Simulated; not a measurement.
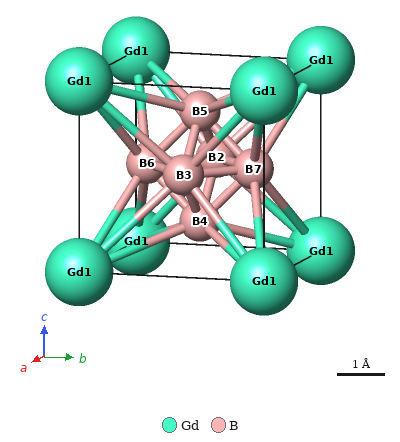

Figure 1. The input geometry (ball-and-stick view of the cell of the calculation, seen slightly off an axis; atoms are numbered from 1 in the order of the input). An atom can appear more than once, as a periodic image.

## Run report: GdB6, single-point calculation

System: GdB6 (7 atoms in the cell).
Method: DFT PBEsol, scalar-relativistic, plane waves, PAW, spin-polarised.

The structure was built on a prototype by a generator; it need not be a known phase. Figures and captions count atoms from 1; the log counts them from 0 in places.

Input file
```yaml
crystal:
  lattice:
    - [4.12566651, 0.0, 0.0]
    - [0.0, 4.12566651, 0.0]
    - [0.0, 0.0, 4.12566651]
  atoms:
    - { symbol: Gd, position: [0.0, 0.0, 0.0], spin: 7.0 }
    - { symbol: B, position: [0.2117, 0.5, 0.5] }
    - { symbol: B, position: [0.7883, 0.5, 0.5] }
    - { symbol: B, position: [0.5, 0.5, 0.2117] }
    - { symbol: B, position: [0.5, 0.5, 0.7883] }
    - { symbol: B, position: [0.5, 0.2117, 0.5] }
    - { symbol: B, position: [0.5, 0.7883, 0.5] }
basis:
  ecutwfc: 420
kpoints:
  mp_grid: { grid: [4, 4, 4] }
hamiltonian:
  xc: pbesol
scf:
  occupations: { method: gaussian, width: 0.1 }
  lower_state_search: "off"
output:
  forces: true
  stress: true
  eigenvalues: true
  populations: true
  hubbard: { sites: [{ species: Gd, l: f }] }
magnetization:
  spin_polarized: true
```

Launch command:
```bash
dft run input.yaml --threads 8 --pin off --max-ram 14336MiB --backend cpu --events-out ev --progress --plain --runs-dir out
```

The program's output
```
Gd: projections on atomic orbitals take those of the free atom [Kr 4d10] 4f7 5s2 5p6 5d1 6s2, of charge +0.00 (hamiltonian.pseudopotentials.projection_atoms); the dataset's partial waves leave at most 2.5e-4 of an orbital's norm unspanned inside its sphere
Engine: dft, x86_64-unknown-linux-gnu
Pseudopotentials: kind: paw
Pseudopotential: Gd, paw, valence charge 18, recommended cutoff 420 eV (normal), Gd.paw
Pseudopotential: B, paw, valence charge 3, recommended cutoff 420 eV (normal), B.paw
Functional definition: PBEsol
  exchange = pbesol_x
  correlation = pbesol_c
Crystal: 7 atoms, lattice volume = 70.223 Å³
Basis set: ecut = 420 eV, 1357 PW (Γ), exchange–correlation on 60×60×60 points (8 copies of the dense FFT grid, shifted against one another)
Bands: 29, of which v1, the nominal top of the filled ones, is band 18 counted from 1 (17 counted from 0)
Symmetry: 48 space group operations
Space group: Pm-3m (ITA 221), of the structure as read, at distance tolerance 4.1e-5 Å
Magnetic group: BNS 221.92 (UNI 1594), of the structure as read, at distance tolerance 4.1e-5 Å
k-points: 10 of 64
Non-local potential: Gd, projectors of the file, l = 0: 3, l = 1: 2, l = 2: 2, l = 3: 3
Non-local potential: B, projectors of the file, l = 0: 2, l = 1: 2, l = 2: 1
PAW form: soft (Blöchl's): semilocal exchange-correlation on the pseudo side does not see the compensation charge
PAW frozen core: Gd, regenerated for the run's functional, and the local potential with it (the file was generated under x = pbe(κ = 0.804, μ = 0.2195149727645171), c = pbe(β = 0.06672455060314922))
PAW frozen core: B, regenerated for the run's functional, and the local potential with it (the file was generated under x = pbe(κ = 0.804, μ = 0.2195149727645171), c = pbe(β = 0.06672455060314922))
PAW one-centre angular grid: Gd, 590 points (default); XC on 64 Gauss nodes
PAW one-centre angular grid: B, 110 points (default); XC on 64 Gauss nodes
Initial density: superposition of atomic densities (chi_scale 0.1, normalization cell, long waves kept (reshape's long-wave potential 0.00 eV rms))
Starting moments: Σ|m| = 7 μB on 1 of 7 sites
Initial wavefunctions: pseudopotential atomic-orbital guess
Functional: x = pbesol(κ = 0.804, μ = 0.12345679012345678), c = pbesol(β = 0.046)
SCF iter   1: F=—  HF=-10148.612846 eV  |F-HF|=—  |Δ(HF+E_count)|=         —  Δρ=2.07e-1 (↑1.62e-1 ↓2.07e-1)  dr2=1.60e1  dr2_m=2.05e1  M=7.041 μB ∫|m|=7.158 μB  β_m=1.00  ethr=3.10e-3  ⟨swp⟩=5.8  Hψ=2659  notcnv=0
preconditioner: auto → Kerker (q_TF=auto, 2.441 Å⁻¹)  [metal: Δε(μ)=0.047 eV  Ē_g=12.072 eV  σ=0.100 eV  W_gap=0.26  n_scr=18 (ndim 8)  ℏωp=25.8 eV  f_vac=0.000  D(μ)=1.97/eV (n_scr^D=18)]
spin=Collinear: Kerker preconditioning applied to the charge; magnetization (m = ρ↑ − ρ↓) channel mixes plain (no charge-response kernel on spin).
SCF iter   2: F=—  HF=-10143.164650 eV  |F-HF|=—  |Δ(HF+E_count)|=    5.45e0  Δρ=3.47e-2 (↑3.47e-2 ↓3.12e-2)  dr2=7.00e0  dr2_m=2.38e-2  M=6.656 μB ∫|m|=6.766 μB  β_m=0.30  ethr=3.10e-3  ⟨swp⟩=2.9  Hψ=1304  notcnv=0  defer=78
SCF iter   3: F=—  HF=-10144.667880 eV  |F-HF|=—  |Δ(HF+E_count)|=    1.50e0  Δρ=3.11e-2 (↑1.82e-2 ↓3.11e-2)  dr2=3.55e0  dr2_m=6.12e-2  M=7.017 μB ∫|m|=7.072 μB  β_m=1.00  ethr=3.10e-3  ⟨swp⟩=3.0  Hψ=1207  notcnv=0  defer=71
SCF iter   4: F=—  HF=-10145.076727 eV  |F-HF|=—  |Δ(HF+E_count)|=   4.09e-1  Δρ=1.63e-2 (↑1.12e-2 ↓1.63e-2)  dr2=9.49e-2  dr2_m=9.30e-2  M=6.657 μB ∫|m|=6.784 μB  β_m=0.30  ethr=3.10e-3  ⟨swp⟩=3.7  Hψ=1165  notcnv=0  defer=61
SCF iter   5: F=—  HF=-10145.906897 eV  |F-HF|=—  |Δ(HF+E_count)|=   8.30e-1  Δρ=8.19e-3 (↑7.68e-3 ↓8.19e-3)  dr2=5.39e-2  dr2_m=3.51e-2  M=6.665 μB ∫|m|=6.804 μB  β_m=1.00  ethr=2.64e-4  ⟨swp⟩=2.4  Hψ=1165  notcnv=0  defer=55
SCF iter   6: F=—  HF=-10146.344241 eV  |F-HF|=—  |Δ(HF+E_count)|=   4.37e-1  Δρ=3.45e-3 (↑1.33e-3 ↓3.45e-3)  dr2=6.11e-3  dr2_m=3.03e-3  M=6.656 μB ∫|m|=6.762 μB  β_m=0.30  ethr=1.50e-4  ⟨swp⟩=2.2  Hψ=1036  notcnv=0  defer=55
SCF iter   7: F=—  HF=-10146.494979 eV  |F-HF|=—  |Δ(HF+E_count)|=   1.51e-1  Δρ=8.51e-4 (↑8.51e-4 ↓7.65e-4)  dr2=5.18e-4  dr2_m=2.56e-4  M=6.659 μB ∫|m|=6.789 μB  β_m=1.00  ethr=1.70e-5  ⟨swp⟩=2.0  Hψ=923  notcnv=0  defer=55
SCF iter   8: F=—  HF=-10146.571689 eV  |F-HF|=—  |Δ(HF+E_count)|=   7.67e-2  Δρ=1.87e-3 (↑4.74e-4 ↓1.87e-3)  dr2=3.72e-3  dr2_m=3.32e-4  M=6.665 μB ∫|m|=6.808 μB  β_m=1.00  ethr=1.44e-6  ⟨swp⟩=2.0  Hψ=886  notcnv=0  defer=55
SCF iter   9: F=—  HF=-10146.606109 eV  |F-HF|=—  |Δ(HF+E_count)|=   3.44e-2  Δρ=1.34e-3 (↑9.05e-4 ↓1.34e-3)  dr2=3.68e-3  dr2_m=3.20e-5  M=6.667 μB ∫|m|=6.814 μB  β_m=1.00  ethr=1.44e-6  ⟨swp⟩=2.0  Hψ=914  notcnv=0  defer=55
SCF iter  10: F=—  HF=-10146.625062 eV  |F-HF|=—  |Δ(HF+E_count)|=   1.90e-2  Δρ=8.24e-4 (↑8.24e-4 ↓7.88e-4)  dr2=2.06e-3  dr2_m=1.70e-6  M=6.667 μB ∫|m|=6.814 μB  β_m=0.30  ethr=1.44e-6  ⟨swp⟩=2.0  Hψ=884  notcnv=0  defer=55
Mixer restart at iter 10: flushing history
spin-set hold released at iteration 10 (site moments contracting): the magnetisation degrees of freedom join the quasi-Newton model from the next iteration; the mixer history was flushed
SCF iter  11: F=—  HF=-10146.635122 eV  |F-HF|=—  |Δ(HF+E_count)|=   1.01e-2  Δρ=5.21e-4 (↑5.21e-4 ↓1.84e-4)  dr2=3.76e-4  dr2_m=3.57e-5  M=6.665 μB ∫|m|=6.810 μB  β_m=0.64  ethr=1.44e-6  ⟨swp⟩=2.0  Hψ=821  notcnv=0  defer=55
SCF iter  12: F=—  HF=-10146.647734 eV  |F-HF|=—  |Δ(HF+E_count)|=   1.26e-2  Δρ=3.89e-3 (↑8.92e-4 ↓3.89e-3)  dr2=1.57e-2  dr2_m=1.56e-3  M=6.694 μB ∫|m|=6.845 μB  β_m=0.43  ethr=1.04e-6  ⟨swp⟩=2.0  Hψ=969  notcnv=0  defer=55
SCF iter  13: F=—  HF=-10146.645100 eV  |F-HF|=—  |Δ(HF+E_count)|=   2.63e-3  Δρ=1.32e-4 (↑1.21e-4 ↓1.32e-4)  dr2=5.87e-5  dr2_m=3.07e-6  M=6.667 μB ∫|m|=6.813 μB  β_m=0.63  ethr=1.04e-6  ⟨swp⟩=2.1  Hψ=978  notcnv=0  defer=55
SCF iter  14: F=—  HF=-10146.645091 eV  |F-HF|=—  |Δ(HF+E_count)|=   8.91e-6  Δρ=8.13e-5 (↑7.72e-5 ↓8.13e-5)  dr2=9.88e-6  dr2_m=2.69e-6  M=6.666 μB ∫|m|=6.812 μB  β_m=0.79  ethr=1.63e-7  ⟨swp⟩=1.7  Hψ=759  notcnv=0  defer=55
SCF iter  15: F=—  HF=-10146.645097 eV  |F-HF|=—  |Δ(HF+E_count)|=   6.02e-6  Δρ=1.59e-4 (↑1.95e-5 ↓1.59e-4)  dr2=1.47e-5  dr2_m=3.90e-6  M=6.665 μB ∫|m|=6.810 μB  β_m=0.79  ethr=2.75e-8  ⟨swp⟩=2.0  Hψ=838  notcnv=0  defer=55
SCF iter  16: F=—  HF=-10146.645097 eV  |F-HF|=—  |Δ(HF+E_count)|=   7.80e-7  Δρ=1.33e-5 (↑5.80e-6 ↓1.33e-5)  dr2=1.85e-7  dr2_m=1.88e-8  M=6.666 μB ∫|m|=6.811 μB  β_m=0.87  ethr=2.75e-8  ⟨swp⟩=2.0  Hψ=762  notcnv=0  defer=55
SCF iter  17: F=-10146.645097 eV  HF=-10146.645097 eV  |F-HF|=1.16e-8  |Δ(HF+E_count)|=   1.24e-8  Δρ=5.59e-6 (↑8.65e-7 ↓5.59e-6)  dr2=2.50e-8  dr2_m=4.90e-9  M=6.666 μB ∫|m|=6.811 μB  ethr=2.78e-10  ⟨swp⟩=11.3  Hψ=2874  notcnv=0
SCF 1 converged in 17 iterations: F = -10146.645097 eV  dr2 = 2.50e-8
  greatest PAW one-centre occupation: 0.998 electrons in one spin orbital (limit 2), on the Gd atom at site 0 (counted from 0), in its partial waves of l = 0
```

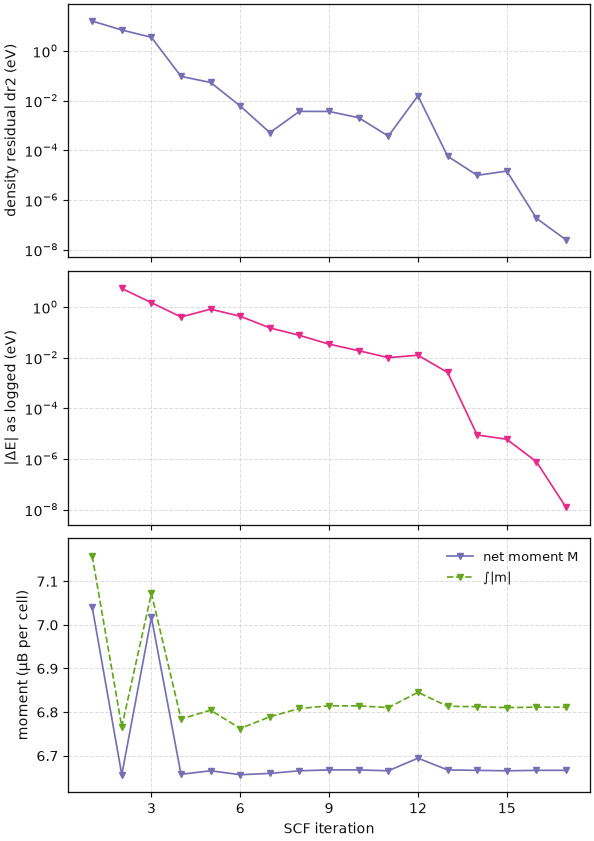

Figure 2. Convergence of the self-consistent field: density residual dr2, size of the energy change and magnetic moment against the SCF iteration. The residual falls unevenly and jumps up by a factor of two or more 2 times on the way down. The net moment goes from 7.0 to 6.7 μB per cell.

```
SCF converged after 17 iterations
Magnetization: 6.6659 μB (21.3329 up, 14.6671 down)
Absolute magnetization: 6.8115 μB (∫|ρ↑−ρ↓|, with the PAW one-centre terms)
Spin contamination: 0.1095 ħ² per cell (⟨S²⟩ above its minimum at these occupations)
Per-site moments (μB) at R_I (Å): [(6.7070434415323525, 1.2561553547647466), (-0.003998345860693723, 0.6938693641083509), (-0.003998345860693639, 0.6938693641083508), (-0.003998345860693649, 0.6938693641083509), (-0.00399834586069352, 0.6938693641083508), (-0.003998345860693595, 0.6938693641083509), (-0.003998345860693501, 0.6938693641083508)]
Free energy (F): -10146.645097 eV
Harris-Foulkes:  -10146.645097 eV  (|F-HF|=1.16e-8)
Internal energy: -10146.633751 eV  (E = F + TS)
E sigma→0 (E₀):  -10146.639424 eV
Entropy (-TS):   -0.011346 eV (-1.621 meV/atom)
Fermi energy:    12.317075 eV
--- Per-component energies (eV) ---
  E_band       = 48.895456
  E_kinetic    = 702.421149
  E_local      = -2271.784478  (includes V_loc(G=0)·N_el)
  E_nonlocal   = 373.365298
  E_hartree    = 928.758343
  E_xc         = -424.530687
  E_vxc        = -482.246577  (∫ρ·V_xc dr)
  E_paw        = -6806.475895  (= ΣΔE_a)
  E_vpaw       = -130.385636  (= ΣTr[D̂ρ^β])
  E_aug_tail   = -0.000018  (compensation charges beyond the density's cutoff)
  E_ewald      = -2649.136900
  E_core_change = 0.749436  (= ΣΔE_core)
  E_smearing   = -0.011346  (= −TS)
  E_closure    = 0.000000  (closes the sum)
  Σ components = -10146.645097   (vs F -10146.645097, Δ=0.00e0)
--- Forces (eV/Å), atoms counted from 1 ---
  atom   1  Gd    -0.00000000     0.00000000     0.00000000
  atom   2  B     -3.34339265     0.00000000    -0.00000000
  atom   3  B      3.34339265    -0.00000000     0.00000000
  atom   4  B     -0.00000000     0.00000000    -3.34339265
  atom   5  B     -0.00000000     0.00000000     3.34339265
  atom   6  B     -0.00000000    -3.34339265     0.00000000
  atom   7  B      0.00000000     3.34339265     0.00000000
  max |Σ_I F_I| component: 1.77e-15 eV/Å
--- Stress (GPa, compression-positive) ---
        0.603910       0.000000       0.000000
       -0.000000       0.603910       0.000000
        0.000000       0.000000       0.603910
  P = ⅓ Tr σ = 0.6039 GPa (6.039 kbar)
--- Band table (eV; the first three rows and the last of 20) ---
  k-point 0 ↑: bands = ["-33.2392", "-10.7193", "-10.7193", "-10.7193", "-4.1994", "3.7234", "4.0786", "4.0786", "4.0786", "5.8686", "5.8686", "7.7038", "7.7038", "7.7038", "7.7099", "7.7951", "7.7951", "7.7951", "9.9689", "9.9689", "9.9689", "13.7170", "13.7170", "14.1720", "14.1720", "14.1720", "15.6597", "15.6597", "15.6597"]
  k-point 1 ↑: bands = ["-33.2373", "-10.7932", "-10.7110", "-10.7110", "-4.0200", "2.1745", "4.1717", "4.1717", "4.6879", "6.0822", "7.4896", "7.6680", "7.6680", "7.6760", "7.7676", "7.7676", "7.7899", "7.9242", "9.1877", "9.1877", "10.2561", "11.3056", "14.2873", "14.3102", "14.3102", "14.9284", "15.7906", "16.3193", "16.3193"]
  k-point 2 ↑: bands = ["-33.2355", "-10.8652", "-10.7026", "-10.7026", "-3.8220", "1.3602", "4.2757", "4.2757", "4.9686", "6.3274", "7.5462", "7.5462", "7.6458", "7.7136", "7.7636", "7.7636", "7.9808", "8.7066", "8.7066", "9.2811", "10.0555", "10.6077", "13.7335", "13.7335", "14.2020", "14.5897", "15.8489", "17.7606", "18.3811"]
  k-point 9 ↓: bands = ["-30.2751", "-8.7116", "-8.7116", "-8.7116", "-3.5279", "2.2698", "2.2698", "2.2698", "6.8726", "6.8726", "6.8726", "9.8427", "9.8427", "9.8427", "12.5285", "12.6520", "12.6520", "12.6520", "12.6602", "12.6602", "12.6602", "15.6831", "15.7354", "16.6950", "16.6950", "16.8372", "16.8372", "16.8372", "19.5787"]
--- Löwdin populations: 7 sites ---
  site symbol       q [e]    m [muB]
     0     Gd     16.9361     6.7461
     1      B      3.1600    -0.0118
     2      B      3.1600    -0.0118
     3      B      3.1600    -0.0118
     4      B      3.1600    -0.0118
     5      B      3.1600    -0.0118
     6      B      3.1600    -0.0118
  spilling = 0.002887 (of n_electrons = 36.000000)
--- Occupation matrices: 1 shell (Löwdin-built; ε = 2.00e-2, provisional) ---
  Gd0 f_4F: site group Oh (m-3m)
  Gd0 f_4F up     Tr n = 6.9925  λ = 0.999 0.999 0.999 0.999 0.999 0.999 0.999  [7× z3 0.14 (T1u 0.43) T1u(0.43)]
  Gd0 f_4F dn     Tr n = 0.3215  λ = 0.020 0.041 0.041 0.041 0.060 0.060 0.060  [xyz 1.00 (A2u 1.00) A2u(1.00) | 6× z3 0.17 (T1u 0.50) T1u(0.50)]
  Tr n, λ and their labels are of the run-group-symmetrised matrices; stabiliser: 48 of 96 elements of G0×{1,Θ} (closed), max defect 4.0e-15 at τ = 4.2e-3
```

File populations.tsv
```
# site	symbol	l	j	q_up	q_dn
# orbitals = lowdin
# n_electrons = 36.000000
# spilling = 0.002887
# projection_atom_Gd: [Kr 4d10] 4f7 5s2 5p6 5d1 6s2
0	Gd	0_5S	-	0.982935	0.985306
0	Gd	0_6S	-	0.090526	0.084120
0	Gd	1_5P	-	2.990282	2.983225
0	Gd	2_5D	-	0.784903	0.720807
0	Gd	3_4F	-	6.992483	0.321539
1	B	0_2S	-	0.306003	0.307750
1	B	1_2P	-	1.268090	1.278148
2	B	0_2S	-	0.306003	0.307750
2	B	1_2P	-	1.268090	1.278148
3	B	0_2S	-	0.306003	0.307750
3	B	1_2P	-	1.268090	1.278148
4	B	0_2S	-	0.306003	0.307750
4	B	1_2P	-	1.268090	1.278148
5	B	0_2S	-	0.306003	0.307750
5	B	1_2P	-	1.268090	1.278148
6	B	0_2S	-	0.306003	0.307750
6	B	1_2P	-	1.268090	1.278148
```

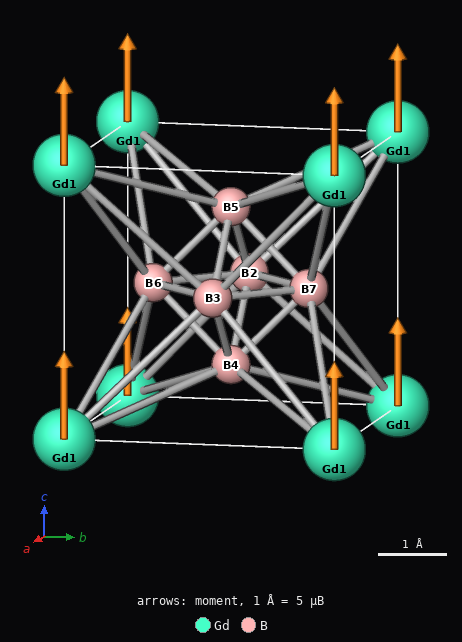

Figure 3. Magnetic moments of the sites as orange arrows (ball-and-stick view of the cell of the calculation, seen slightly off an axis; atoms are numbered from 1 in the order of the input); small moments hardly show. The run is collinear, so the axis drawn is arbitrary. Site moments: Gd1 (6.71 μB). They are counted near the atoms and needn't add up to the moment of the cell.

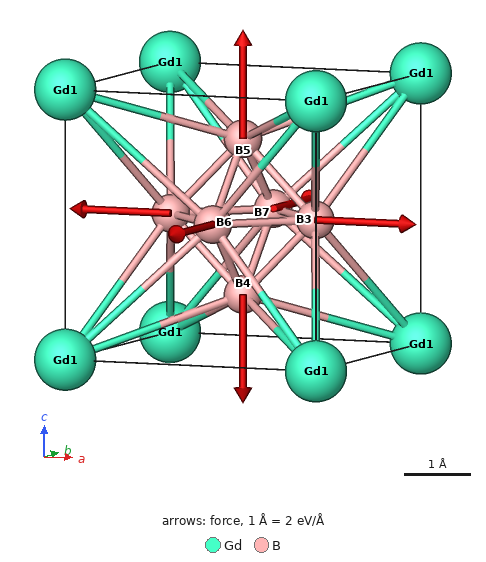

Figure 4. Forces on the atoms as red arrows (ball-and-stick view of the cell of the calculation, seen slightly off an axis; atoms are numbered from 1 in the order of the input). The largest act on all 6 B atoms (3.34 eV/Å). The geometry is not a stationary point of this energy.

Summary

```json
{"quantity": "outcome", "value": "converged"}
{"quantity": "space group (tolerance 0.01 Å)", "value": "Pm-3m (221)"}
{"quantity": "electrons treated", "value": "36"}
{"quantity": "free energy", "value": "−10146.6451 eV"}
{"quantity": "Fermi energy", "value": "12.317 eV"}
{"quantity": "gap on the k-point mesh", "value": "none (metallic)"}
{"quantity": "net moment of the cell", "value": "6.67 μB"}
{"quantity": "integrated absolute moment", "value": "6.81 μB"}
{"quantity": "pressure", "value": "0.60 GPa"}
{"quantity": "largest force (length of the vector)", "value": "3.343 eV/Å"}
{"quantity": "hardware", "value": "8 threads of Intel Xeon (Sapphire Rapids), 32 GiB of memory available, shared host"}
{"quantity": "wall time", "value": "0.87 s (CPU time 3.9 s)"}
{"quantity": "peak memory", "value": "0.47 GiB"}
```

Remarks

The electronic state found may not be the lowest one.
